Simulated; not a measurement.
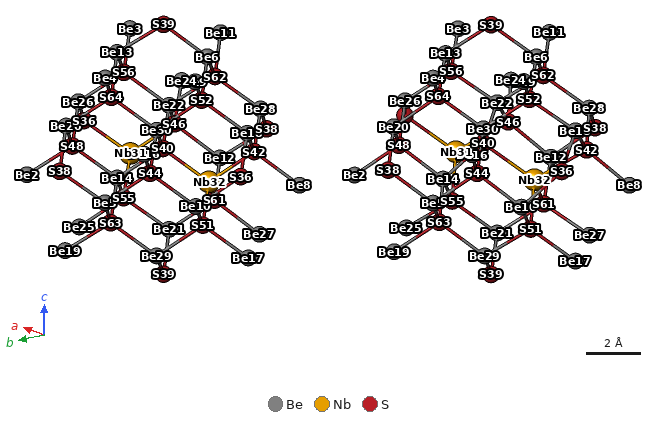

Two geometries of a defect cell of composition Be$_{30}$Nb$_{2}$S$_{32}$, drawn at one scale. One is the start of a relaxation, the other its converged end. A ball-and-stick model of the atoms within 5.8 Å of the atom that moves most (axes of the cell of the calculation (origin shifted)), seen from a free direction.

All numbers below come from an electronic-structure code, DFT, PBEsol, PAW, plane waves. Set-up: plane-wave cutoff 420 eV; k-point mesh 1 × 1 × 1; mesh shifted by (0.25, 0.25, 0.25); collinear spin; atoms relaxed in a fixed cell; force threshold 0.03 eV/Å; at most 80 steps.

Which geometry has the lower energy?

The right one is the relaxed one. After 6 geometry steps the energy has fallen by 5.845 eV per cell of the calculation. Largest force component: 4.4 eV/Å at the start, 0.024 eV/Å at the end. S40 moves most: 0.35 Å roughly along [1 1 1]. Largest moves by element: S 0.35 Å, Nb 0.16 Å, Be 0.14 Å. The lattice vectors keep their values. Some distances before and after: Nb31–S46 2.056 → 2.357 Å, Nb32–S51 2.080 → 2.371 Å, Nb32–S42 2.094 → 2.357 Å, Nb31–S55 2.111 → 2.371 Å. Among the angles between lasting bonds that change: Be12–S61–Nb32 111.1° → 100.4°, Be22–S40–Nb32 110.3° → 99.6°, Be24–S46–Nb31 110.8° → 101.1°. The run took 11 s on 1 × NVIDIA GB200 with 8 threads of Arm Neoverse-V2, peak memory 1.8 GiB.
